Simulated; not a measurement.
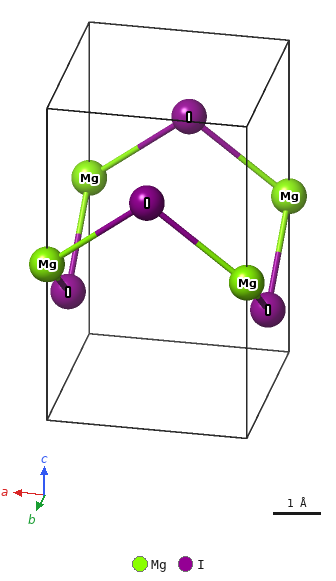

Phonons of solid MgI2 (a generated structure), space group P-4m2 (No. 115), at the zone centre. Style: ball-and-stick. Shown: the cell of the calculation, from a free direction.

All numbers below come from DFT PBE, scalar-relativistic, plane waves, PAW. (plane-wave cutoff 420 eV; k-point mesh 6 × 6 × 4; occupations fixed; no spin polarisation)

Frequencies are those without the non-analytic (LO–TO) term.

Which optical modes does it have, at what frequencies, and is it stable there?

Answer. The calculation's cell holds 3 atoms, so there are 6 optical modes, in 4 levels. The optical modes span 2E + A₁ + B₂. No level is unstable.

| level | symmetry | frequency (cm⁻¹) | activity |
| --- | --- | --- | --- |
| 1 | E | 38 | infrared- and Raman-active |
| 2 | A₁ | 94 | Raman-active |
| 3 | E | 207 | infrared- and Raman-active |
| 4 | B₂ | 290 | infrared- and Raman-active |

The displacement patterns (one member of each degenerate set):

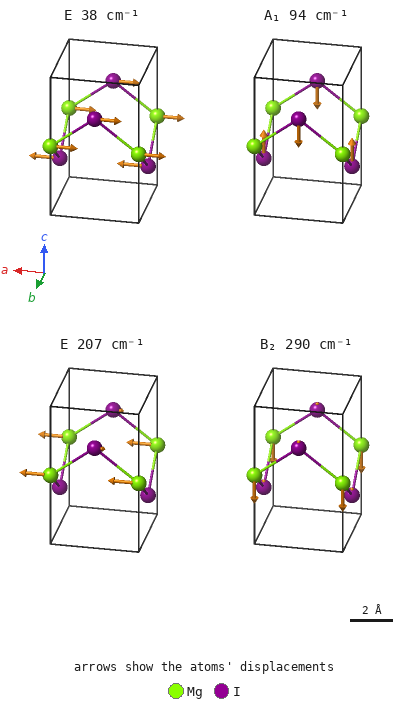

Timing: the PBE phonon run behind this needed 8.2 min of wall time on one thread of Arm Neoverse V1, with a peak memory of 1.3 GiB. Command: `dft run input.yaml --threads 1 --pin off --max-ram 2048MiB --backend cpu --events-out ev --progress --plain --runs-dir out`. The host was shared, so the time is rough. The program was a development build.
